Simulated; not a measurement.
```yaml
crystal:
  lattice:
    - [6.05754, 0.00000, 0.00000]
    - [-3.02877, 5.24598, 0.00000]
    - [0.00000, 0.00000, 3.76206]
  atoms:
    - { symbol: Si, position: [0.61823, 0.61823, 0.16667] }
    - { symbol: Si, position: [0.38177, 0.00000, 0.50000] }
    - { symbol: Si, position: [0.00000, 0.38177, 0.83333] }
    - { symbol: Si, position: [0.00000, 0.61823, 0.33333] }
    - { symbol: Si, position: [0.38177, 0.38177, 0.66667] }
    - { symbol: Si, position: [0.61823, 0.00000, 0.00000] }
```

Space group P6₁22; a structure generated by program, which may or may not match a known phase.

Level of theory: DFT PBE, scalar-relativistic, plane waves, PAW.

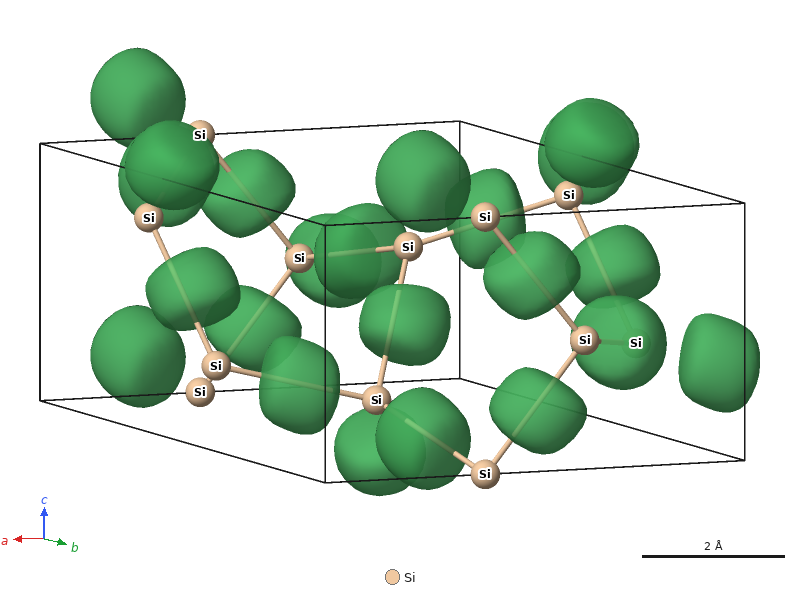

Si. Isosurface of the electron localisation function at 0.8 (green), seen at an oblique angle. Only the valence region is drawn (cores and ρ < 0.01 e/Å³ removed). Sticks mark near contacts.

> Where are the electrons localised?

The ELF exceeds this value in twelve regions between bonded Si–Si atoms (shared pairs), counted in one cell of 6 atoms. Regions shared between cells count once.

Values along some short contacts:
Si–Si (2.36 Å): the ELF peaks at about 0.95 between the atoms, as expected for a covalent bond.

> Does the calculation give a band gap?

It is gapped, with a Kohn–Sham gap of 0.27 eV on the k-point mesh (the band edges may lie off the mesh, which would make the gap smaller).

Run time: the PBE cell relaxation behind this (6 atoms in its input) took 79 s on one thread of Intel Xeon at 2.5 GHz (Skylake/Cascade Lake), with a peak memory of 0.4 GiB. The command was `dft run input.yaml --threads 1 --pin off --max-ram 2560MiB --backend cpu --events-out ev --progress --plain --runs-dir out`. The host was shared, so the time is rough. The program was a development build.
